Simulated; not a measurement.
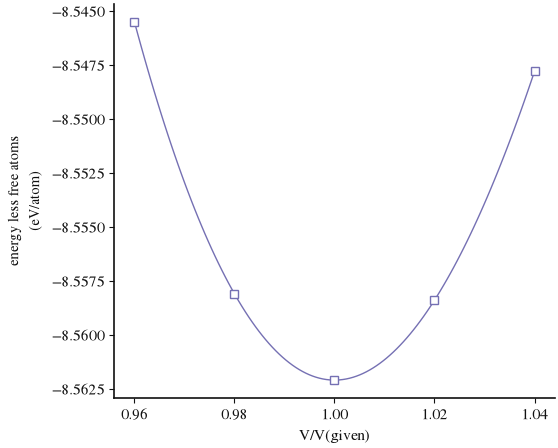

The picture above shows the energy less free atoms against V/V(given) for RuN, space group F-43m (No. 216) (cell built by us, not taken from a database).

Structure:
```xyz
2
Lattice="0.0000 2.2736 2.2736 2.2736 0.0000 2.2736 2.2736 2.2736 0.0000" Properties=species:S:1:pos:R:3 pbc="T T T"
Ru    0.0000    0.0000    0.0000
N     1.1368    1.1368    1.1368
```

Calculation: periodic Kohn-Sham DFT of a crystal at fixed atoms, scaled to the stated factor times the given cell; pressure positive in compression, energy less spherical unpolarised free atoms. Level: PBE.

method all-electron LAPW; relativity scalar; k mesh 14×14×14; occupations Fermi–Dirac; smearing width 0.08 eV; basis error target 1 (meV/atom); nucleus Gaussian.

V(given) is 11.75 Å³/atom.

From this curve and the settings, what does the calculation give for the pressure at the same points?

The pressure falls from 11.7 GPa at V/V(given) 0.96 to −9.4 GPa at 1.04, and changes sign near 1.00.

| V/V(given) | pressure (GPa) |
| --- | --- |
| 0.96 | 11.7 |
| 0.98 | 5.5 |
| 1.00 | 0.0 |
| 1.02 | −5.0 |
| 1.04 | −9.4 |

Run times: 5 timed runs behind this (inputs of 2 atoms) took 42 to 50 s of wall time each (median 43 s), on one thread of Arm Neoverse V1. Launch command: `dft run input.yaml --threads 1 --pin off --max-ram 2048MiB --backend cpu --events-out ev --progress --plain --runs-dir out`. The hosts were shared with other jobs. The program was a development build.
